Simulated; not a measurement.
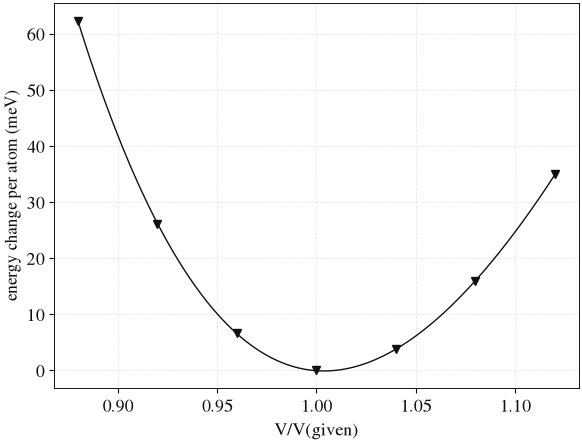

Plotted: energy change per atom against V/V(given).

How it was computed, with an electronic-structure code: plane-wave DFT, scalar-relativistic PAW made under PBE with cores redone for the functional, no dispersion; the given relaxed cell is scaled uniformly, energy at zero smearing counts from the unscaled cell, pressure at the given Fermi-Dirac smearing is positive in compression. Level: BLYP, no spin polarisation.

For which of these solids was it computed?
A. Hg, P6_3/mmc (No. 194), 150.6 Å³/atom
B. Sn, Fm-3m (No. 225), 30.9 Å³/atom
C. Zn, P6/mmm (No. 191), 17.7 Å³/atom

Answer. B, Sn: energy change per atom from 0.00 meV to 62.29 meV, V0 30.99 Å³/atom, B0 33.1 GPa. The others give: Zn, energy change per atom from 0.00 meV to 38.36 meV, V0 17.7 Å³/atom, B0 34.1 GPa; Hg, energy change per atom from −3.96 meV to 5.09 meV.

For Hg, limits of the calculation: no dispersion: the cell expands far past the measured one; the volumes run don't bracket the minimum of the energy, so any equilibrium value is extrapolated.

Run times: 21 timed runs behind this (BLYP equation of state) took 0.76 to 4.5 s of wall time each (median 3 s), on 2 threads of Arm Neoverse V1 or Arm Neoverse V2 (where recorded). Some hosts were shared, so the times are rough. The program was a development build.
